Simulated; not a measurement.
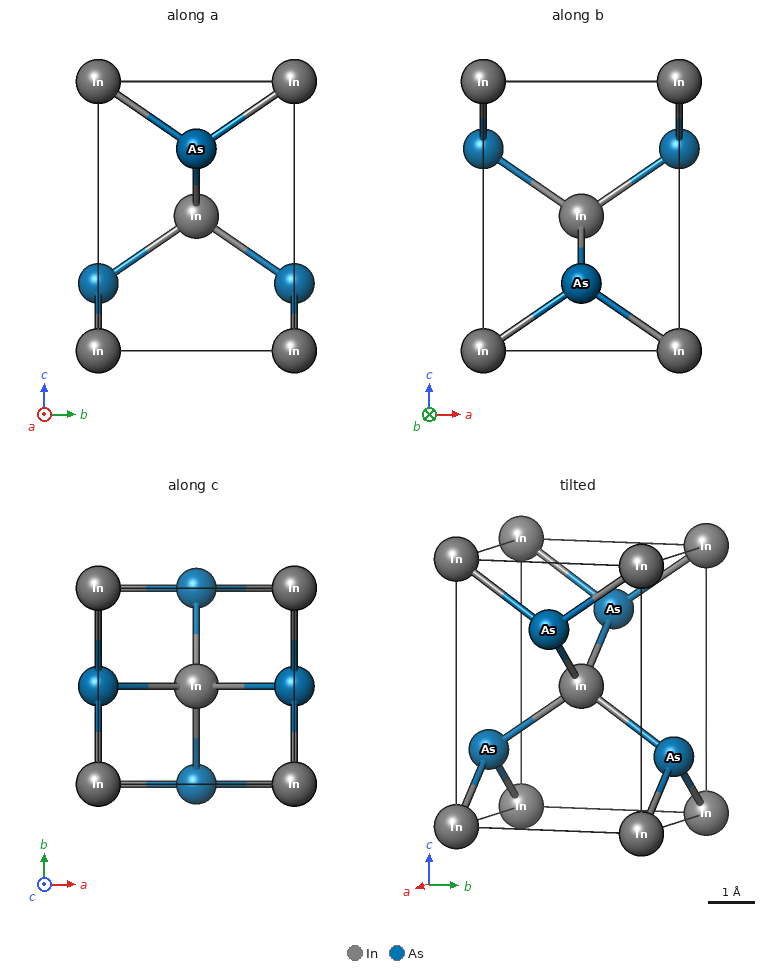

View along the a axis, along the b axis, along the c axis and slightly off an axis, drawn as a ball-and-stick model. Thin lines show the conventional unit cell, with boundary atoms drawn in all their periodic places.

Lattice parameters: a = 4.320 Å, b = 4.320 Å, c = 5.933 Å, α = 90.00°, β = 90.00°, γ = 90.00°. Put a along x and b in the xy plane.

**Record the structure as a POSCAR file.**

```
In As
1.0
     4.320    0.000    0.000
     0.000    4.320    0.000
     0.000    0.000    5.933
In As
2 2
Direct
  0.0000 0.0000 0.0000
  0.5000 0.5000 0.5000
  0.5000 0.0000 0.2500
  0.0000 0.5000 0.7500
```

It goes back to a structure type filled with these elements by a generator (whether the compound takes this form wasn't checked). The cell was then strained or its atoms displaced on purpose. It went into a calculation with the program.

Time and hardware: the HSE06 single point behind this (2 atoms in its input) took 43 s (wall time) on 4 threads (processor not recorded). The program was a development build.
